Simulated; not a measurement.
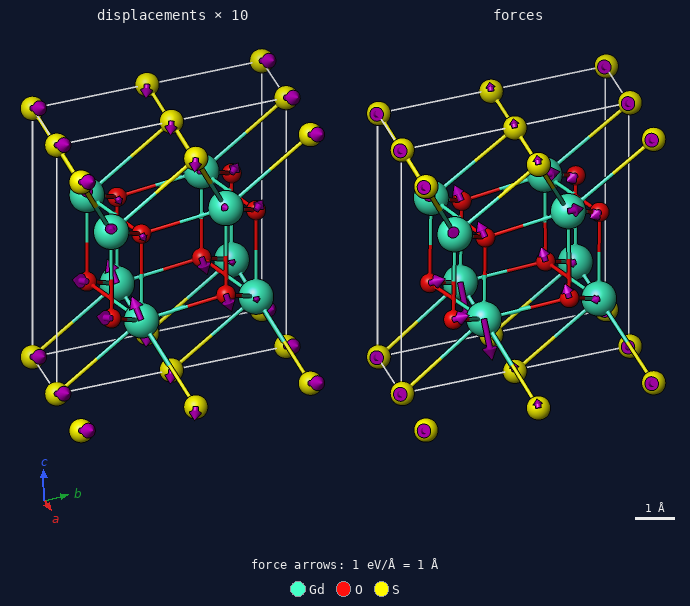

Left: solid Gd2SO2 (built on the Ce2O2S type), with purple arrows for the displacements applied to it (without the part that the change of the cell carries along). Right: the displaced structure with the computed forces. Besides, the cell is strained by +1.0 % roughly along [3 −1 0], −1.0 % along [3 2 0], −2.0 % along [−1 0 3] (volume −2.0 %). The picture is a ball-and-stick view of the cell of the calculation, repeated 2 × 1 × 1 with one cell outlined, seen from a free direction.

The calculation used DFT PBE, scalar-relativistic, plane waves, PAW. Set-up: plane-wave cutoff 420 eV; k-point mesh 8 × 4 × 4; occupations gaussian; smearing width 0.05 eV; collinear spin.

Q: Where do the forces point?

A: Atoms are displaced by up to 0.09 Å (root mean square over those that move 0.05 Å) relative to the cell. No relaxation follows. Energy change: +17.0 meV per atom. The pressure goes from 0.0 to 3.0 GPa. The principal stresses (compression positive) are 4.7 GPa along [−1 0 3], 3.5 GPa along [3 2 0], 0.7 GPa roughly along a. The largest force is 1.2 eV/Å, on a Gd atom. The forces mostly point back along the displacements (cosine −0.83). The absolute magnetisation per cell goes from 28.01 to 28.00 μB (net moment 0.00 and 0.00 μB). Near-neighbour distances before and after: Gd–O 2.329 → 2.201 to 2.340 Å, Gd–S 2.919 → 2.806 to 3.005 Å, Gd–O 2.311 → 2.259 to 2.371 Å. The space group (tolerance 0.01 Å) goes from P-3m1 (No. 164) to P1 (No. 1).

Wall times with 10 atoms in the input: PBE fixed-volume relaxation, 87 s; PBE single point, 1.8 min. They ran on 4 threads of Arm Neoverse V1. Launch command: `dft run input.yaml --threads 4 --pin off --max-ram 8192MiB --backend cpu --events-out ev --progress --plain --runs-dir out`. The times give a sense of scale, and aren't a controlled comparison. The hosts were shared, and the program was a development build.
